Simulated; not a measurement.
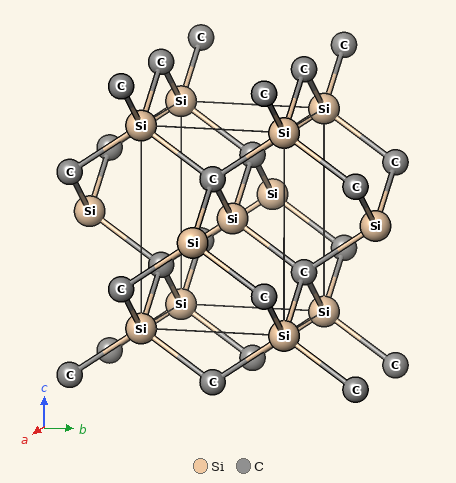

An orthographic ball-and-stick view of the structure, slightly off an axis. The conventional unit cell is drawn as a box. The first bonded neighbours in the surrounding cells are also shown.

SiC, space group Imm2 (No. 44), a = 3.016 Å, b = 3.144 Å, c = 4.356 Å, α = 90.00°, β = 90.00°, γ = 90.00°. The cell started as a structure type filled with these elements by a generator (whether the compound takes this form wasn't checked). The cell was then strained or its atoms displaced on purpose. A calculation with the program used it as input.

This one geometry was computed with an electronic-structure code (DFT, plane waves, PAW) at three levels of theory: r2SCAN, PBE and HSE06. It was relaxed with r2SCAN and then strained.

Question: Which level gives the highest pressure at this volume, and what does that say about its equilibrium volume?

Answer: Highest: PBE (3.8 GPa), which points to the largest equilibrium volume. Lowest, with the smallest volume: HSE06 (-0.9 GPa). Levels within 0.5 GPa of each other can't be told apart.

Question: How does the band gap change with the level of theory?

Answer: PBE: a gap of 1.07 eV, indirect; r2SCAN: a gap of 1.41 eV, indirect; HSE06: a gap of 1.94 eV, indirect.

Question: Collect the results in a table.

Answer:
| level | cutoff (eV) | k-mesh of the run's cell | gap (eV) | pressure (GPa) |
| --- | --- | --- | --- | --- |
| r2SCAN | 500 | 10×10×10 | 1.41 | 0.3 |
| PBE | 420 | 10×10×10 | 1.07 | 3.8 |
| HSE06 | 420 | 8×8×8 | 1.94 | -0.9 |

Gaps are taken on the k-mesh, the band path or extra points of each run.

Wall-clock times with 2 atoms in the input: PBE single point, 0.67 s; r2SCAN single point, 1.3 s; HSE06 single point, 12 s. They ran on 4 threads (processor not recorded). Launch command: `dft run input.yaml --threads 4 --pin off --max-ram 3686MiB --backend cpu --events-out ev --progress --plain --runs-dir out`. This isn't a like-for-like benchmark. The program was a development build.
